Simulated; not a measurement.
# Calculations on YbF₂

**1. Relaxation**

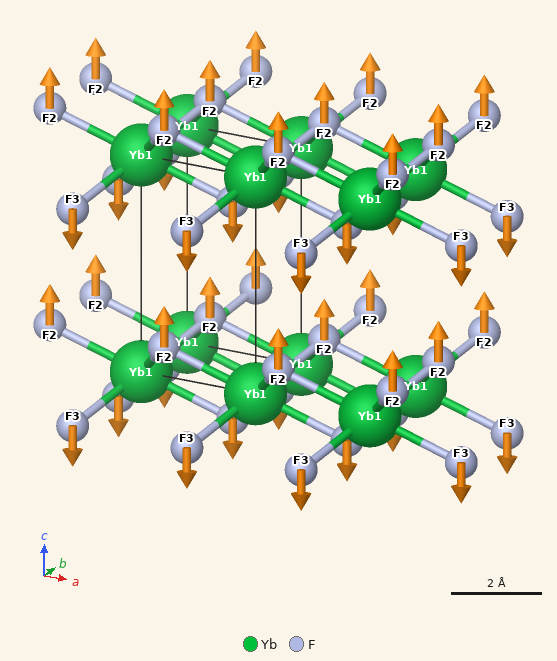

A relaxation of crystalline YbF₂ (built on the CdI2 type). The starting structure is drawn; orange arrows show the displacements (the part carried along by the change of the cell is left out), magnified 50 times.

Style: ball-and-stick. Shown: the cell of the calculation, repeated 2 × 1 × 1 with one cell outlined, slightly off an axis.

Case: volume × 0.980.

Theory: DFT PBE, scalar-relativistic, plane waves, PAW.

Input
```yaml
crystal:
  lattice:
    - [3.6931035209, 0.0, 0.0]
    - [-1.8465517604, 3.1983214679, 0.0]
    - [0.0, 0.0, 4.940093162]
  atoms:
    - { symbol: Yb, position: [0.0, 0.0, 0.0] }
    - { symbol: F, position: [0.3333333333, 0.6666666667, 0.1932232822] }
    - { symbol: F, position: [0.6666666667, 0.3333333333, 0.8067767178] }
basis:
  ecutwfc: 420
  ecutrho_ratio: 4
kpoints:
  mp_grid: { grid: [10, 10, 8] }
hamiltonian:
  xc: pbe
scf:
  occupations: { method: gaussian, width: 0.05 }
output:
  forces: true
  stress: true
  eigenvalues: true
relax:
  f_tol: 0.01
  max_steps: 40
  cell: { stress_tol: 0.1, fix: [volume] }
```

Launched with:
```bash
dft run input.yaml --threads 2 --pin off --max-ram 2662MiB --backend cpu --events-out ev --progress --plain --runs-dir out
```

### Atoms of which element are displaced furthest, and by how much?

Fluorine: up to 0.019 Å, against 0.000 Å for ytterbium.

### Describe the change and its energy.

The largest moves relative to the cell, 0.019 Å, are those of F2 and F3. F3 goes along −c. Yb stays in place. The drawn cell changes at constant volume: a = b 3.693 → 3.715 Å (+0.6 %), c 4.940 → 4.882 Å (−1.2 %). Near-neighbour distances that change, for instance: Yb1–F2 2.336 → 2.351 Å. The space group stays P-3m1 (No. 164). Over 3 accepted moves (5 points after the start) the energy falls by 3.8 meV per cell of the calculation. Largest force component: 0.1 eV/Å at the start, under 0.0001 eV/Å at the end. Pressure: 1.16 GPa at the start and 0.11 GPa at the end. The SCF was repeated twice at an unchanged geometry on a basis and grid sized afresh for the cell, which shifted the energy by less than 0.05 meV per cell of the calculation at most.

Limits of the set-up: without a dispersion correction the spacing of layers or molecules that only dispersion holds together is unreliable; 4f states are treated without a Hubbard U.

**2. Relaxation**

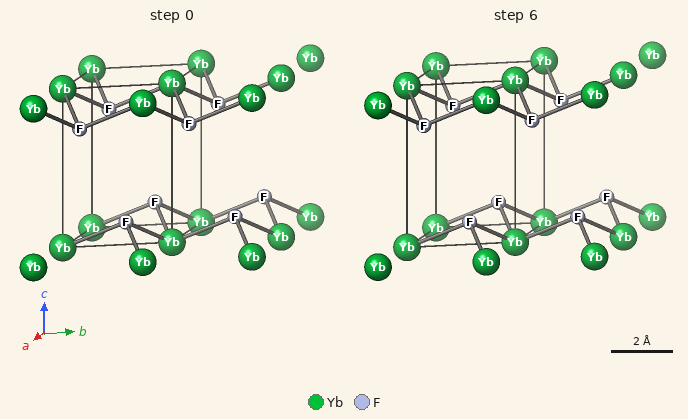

The structure of a crystal of YbF2 (built on the CdI2 type) before (left) and after (right) a relaxation, at one scale.

The picture is a ball-and-stick view of the cell of the calculation, repeated 2 × 2 × 1 with one cell outlined, seen slightly off an axis.

Case: volume × 1.100.

Method: DFT PBE, scalar-relativistic, plane waves, PAW.

Input
```yaml
crystal:
  lattice:
    - [3.755837127, 0.0, 0.0]
    - [-1.8779185635, 3.2526503645, 0.0]
    - [0.0, 0.0, 5.3613135861]
  atoms:
    - { symbol: Yb, position: [0.0, 0.0, 0.0] }
    - { symbol: F, position: [0.3333333333, 0.6666666667, 0.1804682334] }
    - { symbol: F, position: [0.6666666667, 0.3333333333, 0.8195317666] }
basis:
  ecutwfc: 420
  ecutrho_ratio: 4
kpoints:
  mp_grid: { grid: [10, 10, 8] }
hamiltonian:
  xc: pbe
scf:
  occupations: { method: gaussian, width: 0.05 }
output:
  forces: true
  stress: true
  eigenvalues: true
relax:
  f_tol: 0.01
  max_steps: 40
  cell: { stress_tol: 0.1, fix: [volume] }
```

Command:
```bash
dft run input.yaml --threads 2 --pin off --max-ram 2662MiB --backend cpu --events-out ev --progress --plain --runs-dir out
```

> Summarise the run.

The largest moves relative to the cell, 0.027 Å, are those of F2 and F3. F2 goes along −c. Yb stays in place. The drawn cell changes at constant volume: a = b 3.756 → 3.722 Å (−0.9 %), c 5.361 → 5.459 Å (+1.8 %). Near-neighbour distances that change, for instance: Yb1–F2 2.374 → 2.353 Å. The space group stays P-3m1 (No. 164). Over 4 accepted moves (6 points after the start) the energy falls by 7.6 meV per cell of the calculation. The largest force component goes from 0.14 to 0.00027 eV/Å. The pressure goes from −1.46 to −0.16 GPa. At 2 points the geometry stayed and the basis and grid were re-selected for the new cell (energy shift of 0.5 meV per cell of the calculation at most each time).

Limits of the set-up: without a dispersion correction the spacing of layers or molecules that only dispersion holds together is unreliable; 4f states are treated without a Hubbard U.

**3. A change**

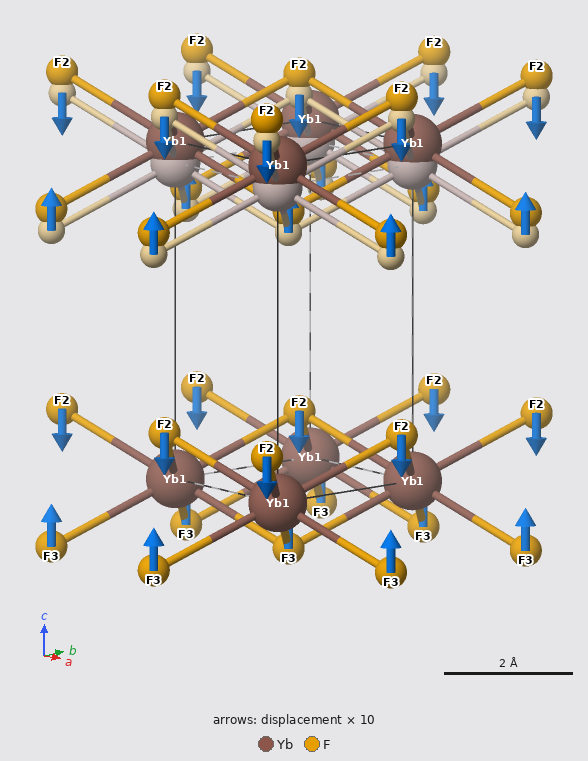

A crystal of YbF2 (built on the CdI2 type), drawn pale, and a changed version of it, drawn solid. The blue arrows show how the atoms are displaced (without the part that the change of the cell carries along), magnified 10 times. Style: ball-and-stick. Shown: the cell of the calculation, from a free direction.

Method: DFT PBE, scalar-relativistic, plane waves, PAW. (plane-wave cutoff 420 eV; k-point mesh 10 × 10 × 8; occupations gaussian; smearing width 0.05 eV; no spin polarisation)

What was done to the structure, and with what result?

Answer. The volume is changed by +7.0 %. The cell's shape and the atoms are relaxed at that volume. The energy changes by less than 1 meV per atom. The volume changes by +7.0 %, with a = b 3.718 → 3.721 Å (+0.1 %), c 4.973 → 5.312 Å (+6.8 %). The largest moves relative to the cell, 0.068 Å, are those of F2 and F3. F3 goes along +c. Yb stays in place. The space group stays P-3m1 (No. 164).

Limits of the set-up: without a dispersion correction the spacing of layers or molecules that only dispersion holds together is unreliable; 4f states are treated without a Hubbard U.

Wall-clock times with 3 atoms in the input: PBE cell relaxation, 11 s; PBE fixed-volume relaxation (3 runs), 23 to 29 s each. They ran on 2 threads of Arm Neoverse V2. Each time covers all that its run computed. The hosts were shared, and the program was a development build.
